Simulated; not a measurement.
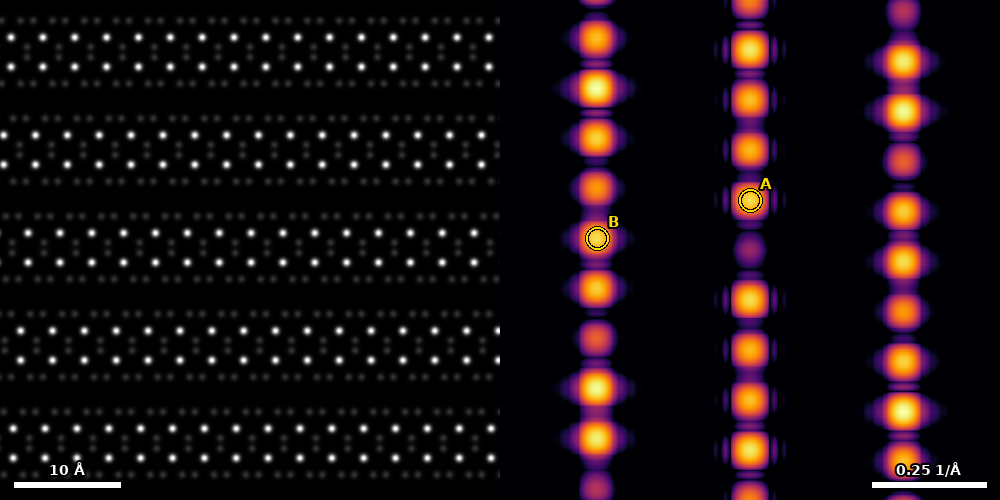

Dark-field STEM-like image of a crystal. Simulation: incoherent imaging, intensity Z^1.8 per atom, probe width 0.56 Å, thin sample.

The right panel is the modulus of the image's Fourier transform on a logarithmic scale.

Which lattice spacings do the marked spots stand for, and what angle do A and B enclose?

Answer. A: 9.2 Å, B: 3.0 Å; A and B enclose about 86°.

The crystal is ZrS3 (P2_1/m, No. 11) along [110]; the spots are (001) and (1 -1 0). Structure used: coordinates from a relaxation with DFT, PAW plane waves, r2scan; the starting structure was generated, so it need not be a known form of this composition.

Timing: the run behind this (8 atoms in its input) took 2.1 min of wall time on 2 threads of Arm Neoverse V2, with a peak memory of 0.84 GiB. The host was shared, so the time is rough. The program was a development build.
